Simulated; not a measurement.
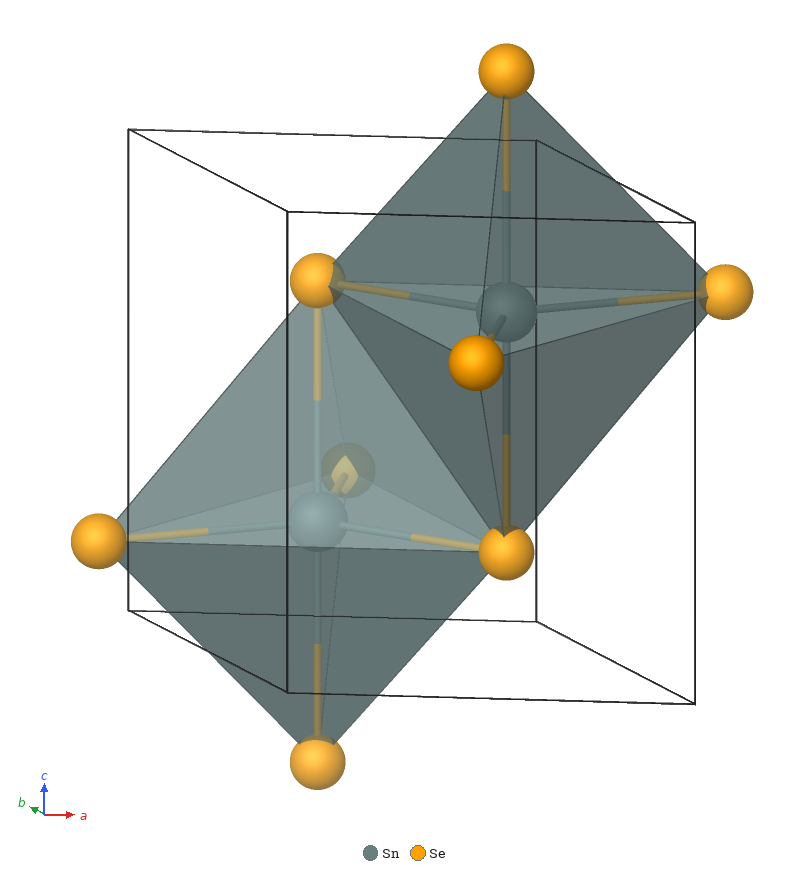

Drawn in the polyhedral manner and seen slightly off an axis. The lines enclose the conventional unit cell; boundary atoms appear with their images. A few atoms beyond the faces are included.

SnSe, space group P6_3/mmc (No. 194), a = 5.064 Å, b = 5.064 Å, c = 6.073 Å, α = 90.00°, β = 90.00°, γ = 120.00°. It derives from a structure type filled with these elements by a generator (whether the compound takes this form wasn't checked). Earlier steps of the study may have refined or changed the cell and positions. The program was used for an electronic-structure calculation on it.

This one geometry was computed with an electronic-structure code (DFT, plane waves, PAW) at six levels of theory: r2SCAN, LDA, PBE, PBE with spin-orbit coupling, PBE0 and HSE06. It was relaxed beforehand with r2SCAN.

**Which level gives the highest pressure at this volume, and what does that say about its equilibrium volume?**

Highest: PBE (0.9 GPa) and PBE with spin-orbit coupling (0.9 GPa), which points to the largest equilibrium volume. Lowest, with the smallest volume: LDA (-2.4 GPa). Levels within 0.5 GPa of each other can't be told apart.

**How does the band gap change with the level of theory?**

PBE with spin-orbit coupling: a gap of 0.24 eV, direct; LDA: a gap of 0.36 eV, direct; PBE: a gap of 0.41 eV, direct; r2SCAN: a gap of 0.58 eV, direct; HSE06: a gap of 0.76 eV, direct; PBE0: a gap of 1.32 eV, direct.

**Collect the results in a table.**

| level | cutoff (eV) | k-mesh of the run's cell | gap (eV) | pressure (GPa) |
| --- | --- | --- | --- | --- |
| r2SCAN | 500 | 6×6×4 | 0.58 | 0.0 |
| LDA | 420 | 6×6×4 | 0.36 | -2.4 |
| PBE | 420 | 6×6×4 | 0.41 | 0.9 |
| PBE with spin-orbit coupling | 420 | 6×6×4 | 0.24 | 0.9 |
| PBE0 | 420 | 6×6×4 | 1.32 | 0.1 |
| HSE06 | 420 | 6×6×4 | 0.76 | 0.1 |

Gaps are taken on the k-mesh, the band path or extra points of each run.

Timing: 6 timed runs behind this (inputs of 4 atoms) needed 5.1 s to 5.9 min of wall time each (median 19 s), on 2 threads of Intel Xeon at 2.7 GHz. For example: LDA single point, 5.1 s; PBE band structure, 9.4 s; r2SCAN single point, 12 s; HSE06 single point, 5.7 min; PBE0 single point, 5.9 min. Launch command: `dft run input.yaml --threads 2 --pin off --max-ram 2211MiB --backend cpu --events-out ev --progress --plain --runs-dir out`. This isn't a like-for-like benchmark. The hosts were shared, so the times are rough. The program was a development build.
